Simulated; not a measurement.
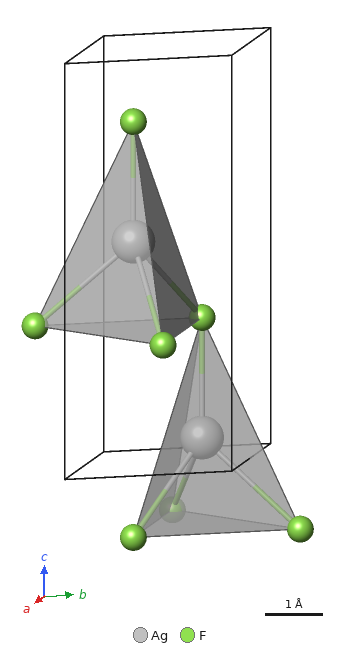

This is solid AgF (built on the wurtzite type) at its r2SCAN-relaxed geometry. Style: polyhedral. Shown: the cell of the calculation, slightly off an axis.

Method: DFT, r2SCAN, plane waves, PAW. Settings: plane-wave cutoff 500 eV; k-point mesh 12 × 12 × 4; occupations fixed; no spin polarisation.

The variant: The cell is strained by −0.9 % along c and +2.0 % across it (volume +3.1 %). The atoms and the free axis were relaxed with r2SCAN under that strain, and this is a single point on that geometry.

Q: What does the calculation give for the changed structure?

A: The energy rises by 2.1 meV per atom. The pressure goes from 0.0 to −0.7 GPa. The principal stresses (compression positive) are 0.0 GPa along c and −1.0 GPa across it. The forces stay under 0.01 eV/Å. Near-neighbour distances before and after: Ag–F 2.148 → 2.154 Å. The space group stays P6_3mc (No. 186).

Drawn alike, the variant:

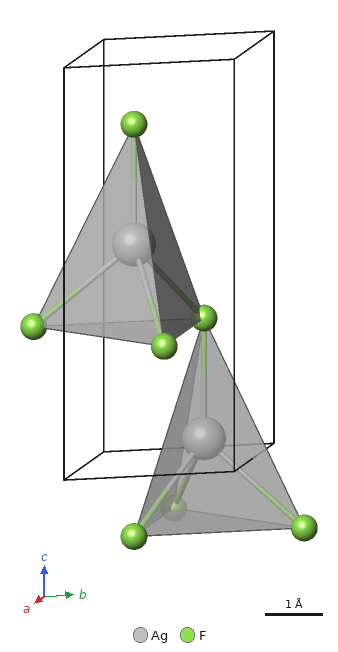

Run times: of two timed runs behind this (r2SCAN single point; inputs of 4 atoms), the shorter needed 7.3 s of wall time and the longer 8.1 s, on 2 threads (processor not recorded). The program was a development build.
